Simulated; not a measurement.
Run report: InHg, geometry relaxation

System: InHg (2 atoms in the cell).
Method: DFT, PBE, all-electron LAPW, Dirac equation with spin-orbit coupling.

The run did not end well. It belongs to a series of runs on one base structure; here: spin-orbit coupling on, cell and atoms relaxed. Figures and captions count atoms from 1; the log counts them from 0 in places.

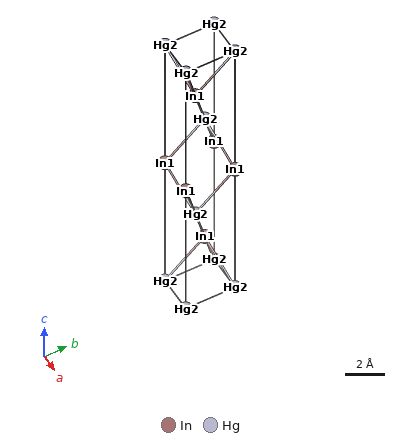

Figure 1. The structure as given in the input (ball-and-stick view of the cell 3 times as large as that of the calculation, set on its symmetry axes, seen at an oblique angle; atoms are numbered from 1 in the order of the input). Near neighbours in the crystal (not all of them lie inside the picture): In has 6 Hg at 3.12 Å; Hg has 6 In at 3.12 Å.

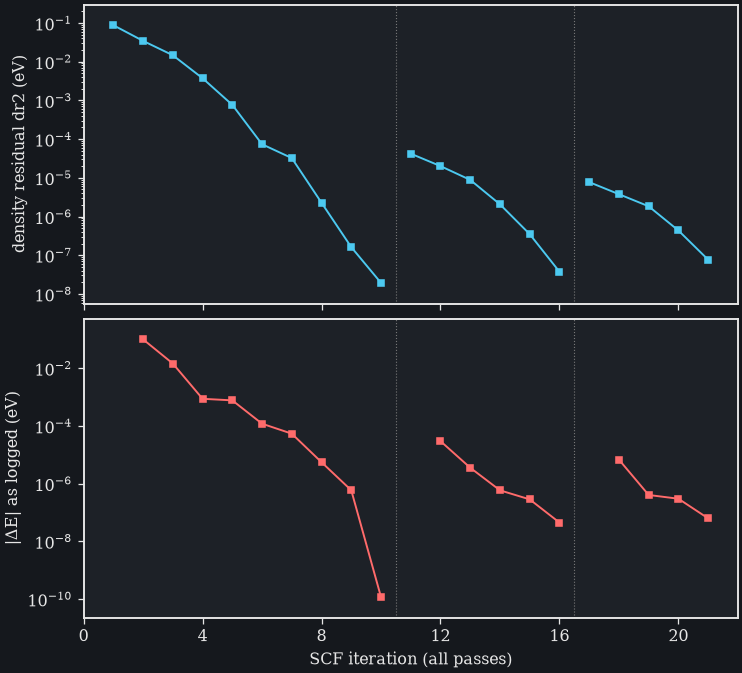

Figure 2. Convergence of the self-consistent field: density residual dr2 and size of the energy change against the SCF iteration. The dotted lines part the SCF passes of the relaxation: geometry steps, rejected trials and re-solves on a re-selected basis. The passes take 10, 6 and 5 iterations.

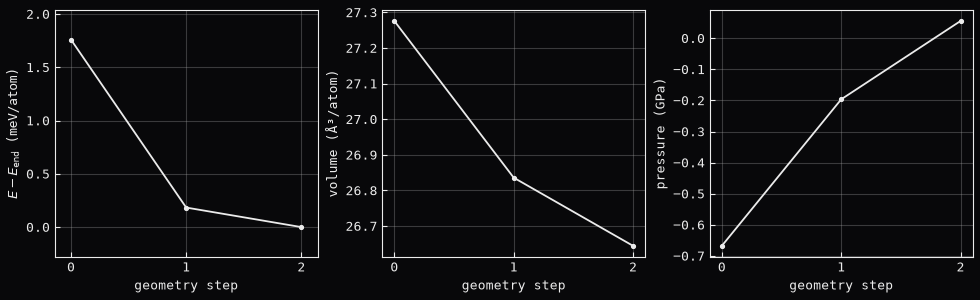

Figure 3. Progress of the relaxation, step by step (the first geometry is step 0 here and step 1 in the log).

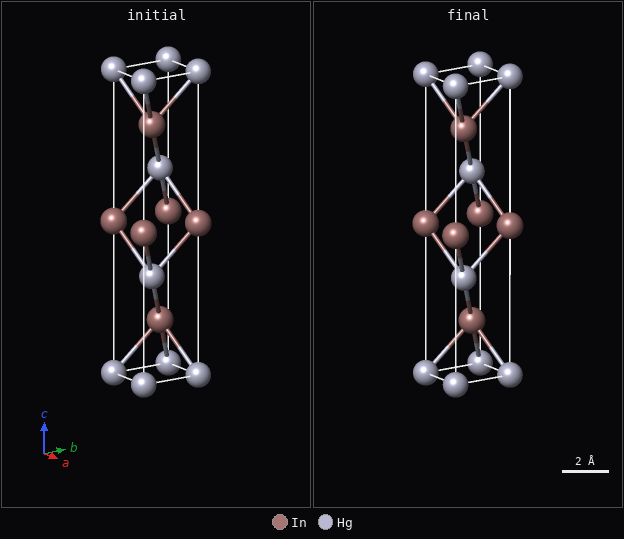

Figure 4. Before (left) and after (right) the relaxation, at one scale (ball-and-stick view of the cell 3 times as large as that of the calculation, set on its symmetry axes, seen slightly off an axis). The run was cut off at its time limit before the relaxation converged, so the last structure is only a point on the way. No atom moves by more than 0.005 Å relative to the cell. The drawn cell changes as follows: a = b 3.750 → 3.737 Å (−0.3 %), c 13.440 → 13.219 Å (−1.6 %); the volume changes by −2.3 %. Distances before and after: In1–Hg2 3.115 → 3.084 Å. The space group stays R-3m (No. 166). After 2 geometry steps the energy has fallen by 1.8 meV per atom. All forces vanish by symmetry, so only the cell relaxes. The pressure goes from −0.67 to 0.06 GPa. (Atoms are counted from 1 in the order of the input.)

The input that produced these results follows, with the program's output.

## Input file
```yaml
crystal:
  lattice:
    - [1.8748925547, 1.0824697212, 4.4798816188]
    - [-1.8748925547, 1.0824697212, 4.4798816188]
    - [0.0, -2.1649394424, 4.4798816188]
  atoms:
    - { symbol: In, position: [0.5, 0.5, 0.5] }
    - { symbol: Hg, position: [0.0, 0.0, 0.0] }
kpoints:
  mp_grid: { grid: [14, 14, 14] }
scf:
  occupations: { method: fermi_dirac, width: 0.05 }
hamiltonian:
  xc: pbe
  pseudopotentials: { kind: all_electron, lapw: { basis_error: 0.0005 } }
output:
  forces: true
  stress: true
  eigenvalues: true
relax:
  f_tol: 0.005
  max_steps: 10
  cell: {}
magnetization:
  noncollinear: true
  spin_orbit: true
```

Launch command:
```bash
dft run input.yaml --threads 2 --pin off --max-ram 5120MiB --backend cpu --events-out ev --progress --plain --runs-dir out
```

## Log
```
The last accepted step is kept in [file] (removed where the run ends without a failure and the disk answers)
LAPW: plane waves up to 7.867 Å⁻¹, error target 5.0e-4 eV per atom; Dirac's equation on spinors; In in spheres of 1.500 Å, 21 of its electrons in bands; Hg in spheres of 1.522 Å, 34 of its electrons in bands (how accurate: hamiltonian.pseudopotentials.lapw.basis_error, Limitations)
Engine: dft, aarch64-unknown-linux-gnu
Pseudopotentials: kind: all_electron
Pseudopotential: In, LAPW, valence charge 21, lapw/all_electron/dirac/gaussian/In, Dirac's equation, gaussian nucleus
Pseudopotential: Hg, LAPW, valence charge 34, lapw/all_electron/dirac/gaussian/Hg, Dirac's equation, gaussian nucleus
Functional definition: PBE
  parameter kappa = 0.804
  parameter beta = 0.06672455060314922
  exchange = pbe_x(kappa = kappa, mu = beta*pi^2/3)
  correlation = pbe_c(beta = beta)
non-collinear run that drives no moment, with spin-orbit: no starting moment large enough to seed its density (crystal.atoms[].spin), no starting occupations that ask for one, no magnetisation constraint and no magnetic field, so the semilocal B_xc is pinned to zero
Crystal: 2 atoms, lattice volume = 54.552 Å³
Basis set: ecut = 235.79675102151108 eV, 443 PW (Γ), FFT grids on a1−a3, a2−a3, a3, exchange–correlation at level 2
Bands: 66, of which v1, the nominal top of the filled ones, is band 55 counted from 1 (54 counted from 0)
Symmetry: 12 space group operations + 12 with time reversal
Magnetic group: BNS 166.98 (UNI 1328), of the structure as read, at distance tolerance 3.8e-5 Å
k-points: 288 of 2744
Non-local potential: In, projectors of the file, none
Non-local potential: Hg, projectors of the file, none
Initial density: superposition of atomic densities (chi_scale 0.1, normalization cell, long waves kept (reshape's long-wave potential 0.00 eV rms))
Initial wavefunctions: plane waves of lowest kinetic energy (no species holds an atomic orbital)
Functional: x = pbe(κ = 0.804, μ = 0.2195149727645171), c = pbe(β = 0.06672455060314922)
iter 1 solved again at ethr=1.59e-4 eV; its pass at ethr=1.00e-1 eV (dr2=8.75e-2 eV) is discarded
SCF iter   1: F=—  HF=-694994.175617 eV  |F-HF|=—  |Δ(HF+E_count)|=         —  Δρ=1.09e-2  dr2=8.78e-2  dr2_m=0.00e0 (ungated)  ethr=1.59e-4  |M|=0.00e0 ∫|m|=0.00e0 μB  β_m=0.30  ⟨swp⟩=3.0  Hψ=120964  notcnv=0
preconditioner: auto → Kerker (q_TF=auto, 2.732 Å⁻¹)  [metal: Δε(μ)=0.011 eV  Ē_g=14.340 eV  σ=0.050 eV  W_gap=0.05  n_scr=20 (ndim 8)  ℏωp=25.1 eV  f_vac=0.054  D(μ)=0.77/eV (n_scr^D=2)]
spin=Noncollinear: Kerker preconditioning applied to the charge; magnetization (m_x, m_y, m_z) channels mix plain (no charge-response kernel on spin).
SCF iter   2: F=—  HF=-694994.075179 eV  |F-HF|=—  |Δ(HF+E_count)|=   1.00e-1  Δρ=7.02e-3  dr2=3.45e-2  dr2_m=0.00e0 (ungated)  ethr=1.59e-4  |M|=0.00e0 ∫|m|=0.00e0 μB  β_m=0.38  ⟨swp⟩=2.0  Hψ=57568  notcnv=0
SCF iter   3: F=—  HF=-694994.060655 eV  |F-HF|=—  |Δ(HF+E_count)|=   1.45e-2  Δρ=4.40e-3  dr2=1.47e-2  dr2_m=0.00e0 (ungated)  ethr=6.27e-5  |M|=0.00e0 ∫|m|=0.00e0 μB  β_m=0.55  ⟨swp⟩=2.0  Hψ=54586  notcnv=0
SCF iter   4: F=—  HF=-694994.059787 eV  |F-HF|=—  |Δ(HF+E_count)|=   8.69e-4  Δρ=2.00e-3  dr2=3.74e-3  dr2_m=0.00e0 (ungated)  ethr=2.68e-5  |M|=0.00e0 ∫|m|=0.00e0 μB  β_m=0.68  ⟨swp⟩=2.0  Hψ=55386  notcnv=0
SCF iter   5: F=—  HF=-694994.060554 eV  |F-HF|=—  |Δ(HF+E_count)|=   7.67e-4  Δρ=7.80e-4  dr2=7.68e-4  dr2_m=0.00e0 (ungated)  ethr=6.81e-6  |M|=0.00e0 ∫|m|=0.00e0 μB  β_m=0.77  ⟨swp⟩=2.0  Hψ=54692  notcnv=0
iter 6 solved again at ethr=1.34e-7 eV; its pass at ethr=1.40e-6 eV (dr2=7.38e-5 eV) is discarded
SCF iter   6: F=—  HF=-694994.060672 eV  |F-HF|=—  |Δ(HF+E_count)|=   1.19e-4  Δρ=2.56e-4  dr2=7.37e-5  dr2_m=0.00e0 (ungated)  ethr=1.34e-7  |M|=0.00e0 ∫|m|=0.00e0 μB  β_m=0.67  ⟨swp⟩=2.0  Hψ=93936  notcnv=0
SCF iter   7: F=—  HF=-694994.060618 eV  |F-HF|=—  |Δ(HF+E_count)|=   5.37e-5  Δρ=1.89e-4  dr2=3.24e-5  dr2_m=0.00e0 (ungated)  ethr=1.34e-7  |M|=0.00e0 ∫|m|=0.00e0 μB  β_m=0.83  ⟨swp⟩=2.0  Hψ=54520  notcnv=0
SCF iter   8: F=—  HF=-694994.060624 eV  |F-HF|=—  |Δ(HF+E_count)|=   5.50e-6  Δρ=4.97e-5  dr2=2.27e-6  dr2_m=0.00e0 (ungated)  ethr=5.88e-8  |M|=0.00e0 ∫|m|=0.00e0 μB  β_m=0.92  ⟨swp⟩=2.7  Hψ=55074  notcnv=0
SCF iter   9: F=—  HF=-694994.060625 eV  |F-HF|=—  |Δ(HF+E_count)|=   5.85e-7  Δρ=1.61e-5  dr2=1.62e-7  dr2_m=0.00e0 (ungated)  ethr=4.13e-9  |M|=0.00e0 ∫|m|=0.00e0 μB  β_m=0.96  ⟨swp⟩=2.9  Hψ=55290  notcnv=0
SCF iter  10: F=-694994.060625 eV  HF=-694994.060625 eV  |F-HF|=5.36e-9  |Δ(HF+E_count)|=  1.16e-10  Δρ=5.32e-6  dr2=1.93e-8  dr2_m=0.00e0 (ungated)  ethr=2.94e-10  |M|=0.00e0 ∫|m|=0.00e0 μB  ⟨swp⟩=2.7  Hψ=55046  notcnv=0
SCF 1 converged in 10 iterations: F = -694994.060625 eV  dr2 = 1.93e-8
relax step   1: F+E_penalty+E_count = -694994.06062455 eV  Δ(F+E_penalty+E_count) = +0.000e0 eV  max|allowed force component| = 3.944e-31 eV/Å  Δτ_max = 0.0000 Å  P = -0.668 GPa  Ω = 54.552 Å³  (10 SCF iters, accepted)
Crystal: 2 atoms, lattice volume = 53.672 Å³
Basis set: ecut = 238.36771555416323 eV, 443 PW (Γ), FFT grids on a1−a3, a2−a3, a3, exchange–correlation at level 2
Initial density: handed on by an earlier stage of this run
Initial wavefunctions: those handed on with the density
iter 1 solved again at ethr=8.30e-8 eV; its pass at ethr=1.00e-1 eV (dr2=4.57e-5 eV) is discarded
SCF iter   1: F=—  HF=-694994.063808 eV  |F-HF|=—  |Δ(HF+E_count)|=         —  Δρ=2.37e-4  dr2=4.21e-5  dr2_m=0.00e0 (ungated)  ethr=8.30e-8  |M|=0.00e0 ∫|m|=0.00e0 μB  β_m=0.30  ⟨swp⟩=4.6  Hψ=114936  notcnv=0
preconditioner: auto → Kerker (q_TF=auto, 2.739 Å⁻¹)  [metal: Δε(μ)=0.002 eV  Ē_g=14.744 eV  σ=0.050 eV  W_gap=0.01  n_scr=20 (ndim 8)  ℏωp=25.3 eV  f_vac=0.039  D(μ)=0.80/eV (n_scr^D=2)]
spin=Noncollinear: Kerker preconditioning applied to the charge; magnetization (m_x, m_y, m_z) channels mix plain (no charge-response kernel on spin).
SCF iter   2: F=—  HF=-694994.063779 eV  |F-HF|=—  |Δ(HF+E_count)|=   2.96e-5  Δρ=1.67e-4  dr2=2.01e-5  dr2_m=0.00e0 (ungated)  ethr=7.66e-8  |M|=0.00e0 ∫|m|=0.00e0 μB  β_m=0.40  ⟨swp⟩=2.0  Hψ=54512  notcnv=0
SCF iter   3: F=—  HF=-694994.063775 eV  |F-HF|=—  |Δ(HF+E_count)|=   3.54e-6  Δρ=1.06e-4  dr2=8.85e-6  dr2_m=0.00e0 (ungated)  ethr=3.66e-8  |M|=0.00e0 ∫|m|=0.00e0 μB  β_m=0.57  ⟨swp⟩=2.0  Hψ=54512  notcnv=0
SCF iter   4: F=—  HF=-694994.063776 eV  |F-HF|=—  |Δ(HF+E_count)|=   5.83e-7  Δρ=4.59e-5  dr2=2.07e-6  dr2_m=0.00e0 (ungated)  ethr=1.61e-8  |M|=0.00e0 ∫|m|=0.00e0 μB  β_m=0.70  ⟨swp⟩=2.0  Hψ=54512  notcnv=0
SCF iter   5: F=—  HF=-694994.063776 eV  |F-HF|=—  |Δ(HF+E_count)|=   2.83e-7  Δρ=1.59e-5  dr2=3.51e-7  dr2_m=0.00e0 (ungated)  ethr=3.77e-9  |M|=0.00e0 ∫|m|=0.00e0 μB  β_m=0.75  ⟨swp⟩=2.0  Hψ=54512  notcnv=0
SCF iter   6: F=-694994.063776 eV  HF=-694994.063776 eV  |F-HF|=2.82e-8  |Δ(HF+E_count)|=   4.45e-8  Δρ=6.02e-6  dr2=3.75e-8  dr2_m=0.00e0 (ungated)  ethr=6.37e-10  |M|=0.00e0 ∫|m|=0.00e0 μB  ⟨swp⟩=2.0  Hψ=54512  notcnv=0
SCF 2 converged in 6 iterations: F = -694994.063776 eV  dr2 = 3.75e-8
relax step   2: F+E_penalty+E_count = -694994.06377582 eV  Δ(F+E_penalty+E_count) = -3.151e-3 eV  max|allowed force component| = 2.367e-30 eV/Å  Δτ_max = 0.0000 Å  P = -0.196 GPa  Ω = 53.672 Å³  (6 SCF iters, accepted)
Crystal: 2 atoms, lattice volume = 53.289 Å³
Basis set: ecut = 239.50823065311525 eV, 443 PW (Γ), FFT grids on a1−a3, a2−a3, a3, exchange–correlation at level 2
iter 1 solved again at ethr=5.26e-8 eV; its pass at ethr=1.00e-1 eV (dr2=2.89e-5 eV) is discarded
SCF iter   1: F=—  HF=-694994.064150 eV  |F-HF|=—  |Δ(HF+E_count)|=         —  Δρ=1.05e-4  dr2=7.75e-6  dr2_m=0.00e0 (ungated)  ethr=5.26e-8  |M|=0.00e0 ∫|m|=0.00e0 μB  β_m=0.30  ⟨swp⟩=5.0  Hψ=113504  notcnv=0
preconditioner: auto → Kerker (q_TF=auto, 2.743 Å⁻¹)  [metal: Δε(μ)=0.003 eV  Ē_g=14.793 eV  σ=0.050 eV  W_gap=0.01  n_scr=20 (ndim 8)  ℏωp=25.4 eV  f_vac=0.039  D(μ)=0.80/eV (n_scr^D=2)]
spin=Noncollinear: Kerker preconditioning applied to the charge; magnetization (m_x, m_y, m_z) channels mix plain (no charge-response kernel on spin).
SCF iter   2: F=—  HF=-694994.064143 eV  |F-HF|=—  |Δ(HF+E_count)|=   6.76e-6  Δρ=7.49e-5  dr2=3.78e-6  dr2_m=0.00e0 (ungated)  ethr=1.41e-8  |M|=0.00e0 ∫|m|=0.00e0 μB  β_m=0.38  ⟨swp⟩=2.0  Hψ=54506  notcnv=0
SCF iter   3: F=—  HF=-694994.064142 eV  |F-HF|=—  |Δ(HF+E_count)|=   4.02e-7  Δρ=5.04e-5  dr2=1.84e-6  dr2_m=0.00e0 (ungated)  ethr=6.88e-9  |M|=0.00e0 ∫|m|=0.00e0 μB  β_m=0.59  ⟨swp⟩=2.0  Hψ=54506  notcnv=0
SCF iter   4: F=—  HF=-694994.064143 eV  |F-HF|=—  |Δ(HF+E_count)|=   2.98e-7  Δρ=2.21e-5  dr2=4.36e-7  dr2_m=0.00e0 (ungated)  ethr=3.34e-9  |M|=0.00e0 ∫|m|=0.00e0 μB  β_m=0.70  ⟨swp⟩=2.0  Hψ=54506  notcnv=0
SCF iter   5: F=-694994.064143 eV  HF=-694994.064143 eV  |F-HF|=3.14e-8  |Δ(HF+E_count)|=   6.22e-8  Δρ=8.12e-6  dr2=7.67e-8  dr2_m=0.00e0 (ungated)  ethr=7.93e-10  |M|=0.00e0 ∫|m|=0.00e0 μB  ⟨swp⟩=2.0  Hψ=54506  notcnv=0
SCF 3 converged in 5 iterations: F = -694994.064143 eV  dr2 = 7.67e-8
relax step   3: F+E_penalty+E_count = -694994.06414275 eV  Δ(F+E_penalty+E_count) = -3.669e-4 eV  max|allowed force component| = 2.498e-30 eV/Å  Δτ_max = 0.0000 Å  P = +0.055 GPa  Ω = 53.289 Å³  (5 SCF iters, accepted)
Crystal: 2 atoms, lattice volume = 53.396 Å³
Basis set: ecut = 239.1878101754224 eV, 443 PW (Γ), FFT grids on a1−a3, a2−a3, a3, exchange–correlation at level 2
```

## Trajectory as extended XYZ (Å, eV, eV/Å), 3 frames, from step=1 to step=3
```
2
Lattice="1.8749 1.0825 4.4799 -1.8749 1.0825 4.4799 0.0000 -2.1649 4.4799" Properties=species:S:1:pos:R:3:forces:R:3 step=1 energy=-694994.06063 pressure_GPa=-0.67
In    0.0000    0.0000    6.7198    0.0000   0.0000   0.0000
Hg    0.0000    0.0000    0.0000    0.0000   0.0000   0.0000
2
Lattice="1.8694 1.0793 4.4335 -1.8694 1.0793 4.4335 0.0000 -2.1586 4.4335" Properties=species:S:1:pos:R:3:forces:R:3 step=2 energy=-694994.06378 pressure_GPa=-0.20
In    0.0000    0.0000    6.6502    0.0000   0.0000   0.0000
Hg    0.0000    0.0000    0.0000    0.0000   0.0000   0.0000
2
Lattice="1.8685 1.0788 4.4063 -1.8685 1.0788 4.4063 0.0000 -2.1575 4.4063" Properties=species:S:1:pos:R:3:forces:R:3 step=3 energy=-694994.06414 pressure_GPa=0.06
In    0.0000    0.0000    6.6095    0.0000   0.0000   0.0000
Hg    0.0000    0.0000    0.0000    0.0000   0.0000   0.0000
```

## What the run reported

```tsv
quantity	value
outcome	stopped at the time limit
space group (tolerance 0.01 Å)	R-3m (166)
final cell	a = 4.906 Å, b = 4.906 Å, c = 4.906 Å, α = 44.77°, β = 44.77°, γ = 44.77°
hardware	2 threads of Arm Neoverse V2, 24 GiB of memory available, shared host
wall time	18 min (CPU time 36 min)
peak memory	2.4 GiB
```

## Diagnosis

The run was cut off by its time limit, so the output is incomplete.
